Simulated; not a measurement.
**VF₃: density, localisation and related maps**

```
V F
1.0
     7.92631    0.00000    0.00000
     0.00000    7.92631    0.00000
     0.00000    0.00000    7.92631
V F
8 24
Direct
  0.00000 0.00000 0.00000
  0.50000 0.50000 0.00000
  0.50000 0.00000 0.50000
  0.00000 0.50000 0.50000
  0.50000 0.00000 0.00000
  0.00000 0.50000 0.00000
  0.00000 0.00000 0.50000
  0.50000 0.50000 0.50000
  0.25000 0.00000 0.00000
  0.75000 0.50000 0.00000
  0.75000 0.00000 0.50000
  0.25000 0.50000 0.50000
  0.75000 0.00000 0.00000
  0.25000 0.50000 0.00000
  0.25000 0.00000 0.50000
  0.75000 0.50000 0.50000
  0.00000 0.25000 0.00000
  0.50000 0.75000 0.00000
  0.50000 0.25000 0.50000
  0.00000 0.75000 0.50000
  0.50000 0.25000 0.00000
  0.00000 0.75000 0.00000
  0.00000 0.25000 0.50000
  0.50000 0.75000 0.50000
  0.00000 0.00000 0.25000
  0.50000 0.50000 0.25000
  0.50000 0.00000 0.75000
  0.00000 0.50000 0.75000
  0.50000 0.00000 0.25000
  0.00000 0.50000 0.25000
  0.00000 0.00000 0.75000
  0.50000 0.50000 0.75000
```

Space group Pm-3m; built by placing these elements on a known structure type; computed pressure about −8 GPa in this cell; spin-polarised.

All numbers below come from DFT, PAW plane waves, r2SCAN.

The density is the valence pseudo-density of a PAW calculation; it isn't the true density close to the nuclei.

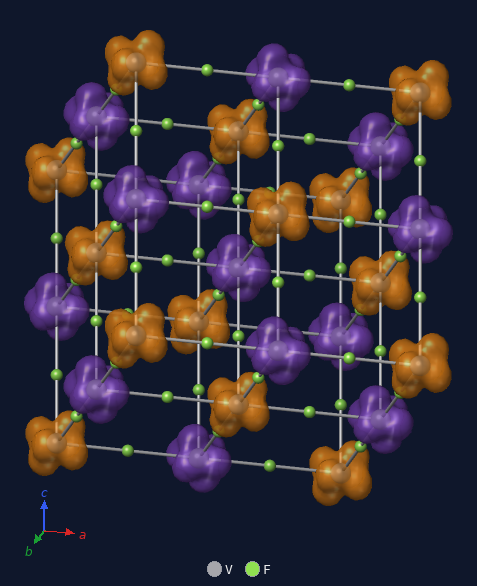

Figure 1. Isosurfaces of the spin density (up minus down) at +0.2 (orange) and −0.2 e/Å³ (purple), seen at an oblique angle. Sticks mark near contacts.

**Which atoms carry the moments, and with what signs?**

The spin density sits on V: +1.5 μB (×4) and −1.5 μB (×4) in one cell of 32 atoms: antiferromagnetic in this solution, which needn't be the ground state, with every nearest magnetic neighbour opposed. The cell of the calculation (8 atoms) carries 0.0 μB of net spin moment.

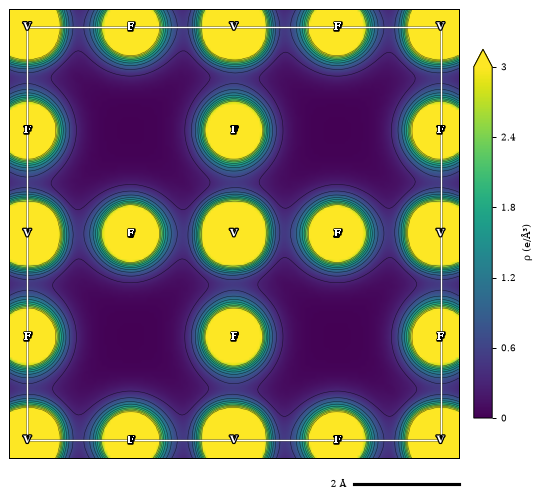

Figure 2. Valence pseudo-density on the (001) plane of the cell of the magnetic structure.

**Read the bonding off the picture.**

- Atoms in the plane: V and F.
- V–F (1.98 Å): ρ is about 0.5 e/Å³ halfway.
- Between the atoms the lowest density in this plane is 0.008 e/Å³.

**What Bader charges does the calculation give?**

Electrons move from V towards F. Bader charges: V +2.17 and F −0.72 e.

Time and hardware: the run behind this (8 atoms in its input) needed 3.9 min (wall time) on one thread (processor not recorded). Launch command: `dft run input.yaml --threads 1 --pin off --max-ram 2560MiB --backend cpu --events-out ev --progress --plain --runs-dir out`. The program was a development build.
